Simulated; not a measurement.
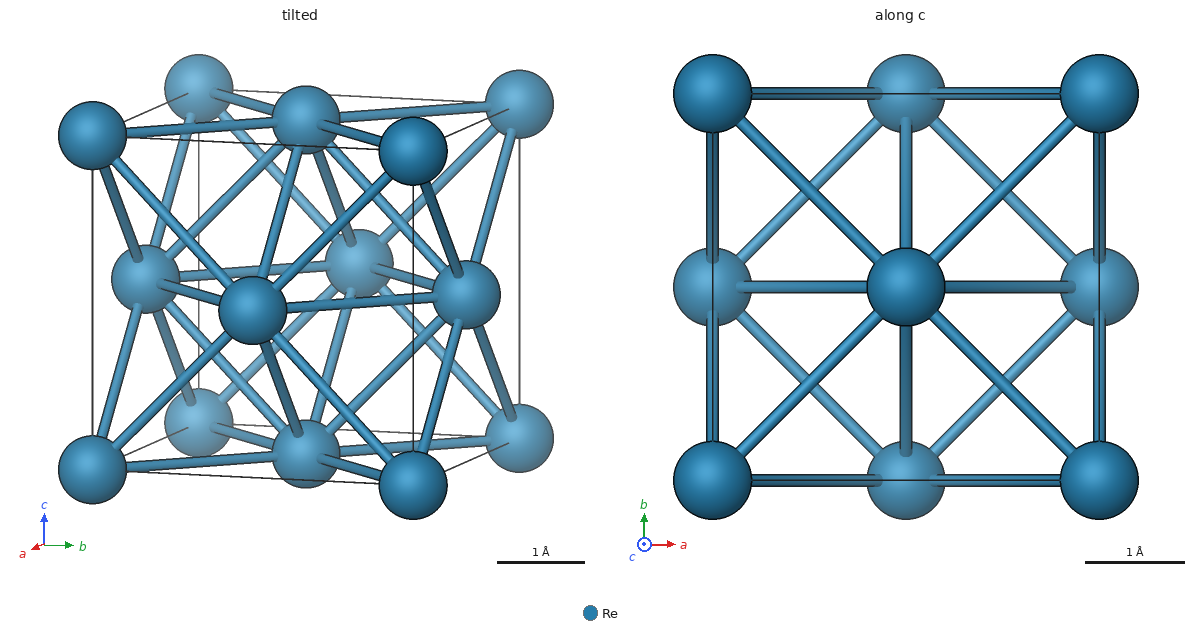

The crystal in a ball-and-stick representation, seen slightly off an axis and along the c axis. The box is the conventional unit cell; atoms on or close to its faces, edges and corners are drawn wherever they repeat.

Re, face-centred cubic (Cu type), space group Fm-3m (No. 225), a = 3.915 Å, b = 3.915 Å, c = 3.915 Å, α = 90.00°, β = 90.00°, γ = 90.00°. The starting point was a random cell made by a generator, so it need not be a real form of the element. Earlier steps of the study, as a rule a relaxation of our own, may have changed the cell and positions, so they can lie some per cent off the listed ones. It was run through an electronic-structure code as a DFT input.

This one geometry was computed with an electronic-structure code (DFT, plane waves, PAW) at four levels of theory: PBEsol, PBE with spin-orbit coupling, r2SCAN and PBE.

Which level gives the highest pressure at this volume, and what does that say about its equilibrium volume?

Answer. Highest: PBE with spin-orbit coupling (0.5 GPa) and PBE (0.0 GPa), which points to the largest equilibrium volume. Lowest, with the smallest volume: PBEsol (-9.8 GPa). Levels within 0.5 GPa of each other can't be told apart.

How does the band gap change with the level of theory?

Answer. All levels give a metal.

Collect the results in a table.

Answer.
| level | cutoff (eV) | k-mesh of the run's cell | gap (eV) | pressure (GPa) |
| --- | --- | --- | --- | --- |
| PBEsol | 420 | 28×28×28 | metal | -9.8 |
| PBE with spin-orbit coupling | 420 | 28×28×28 | metal | 0.5 |
| r2SCAN | 500 | 28×28×28 | metal | -6.3 |
| PBE | 420 | 28×28×28 | metal | 0.0 |

Gaps are taken on the k-mesh, the band path or extra points of each run.

Wall times: PBEsol single point, 18 s; PBE single point, 23 s; r2SCAN single point, 29 s; PBE single point with spin-orbit coupling, 37 s. They ran on one thread of Intel Xeon at 2.7 GHz. Launch command: `dft run input.yaml --threads 1 --pin off --max-ram 2560MiB --backend cpu --events-out ev --progress --plain --runs-dir out`. The times give a sense of scale, and aren't a controlled comparison. The hosts were shared, and the program was a development build.
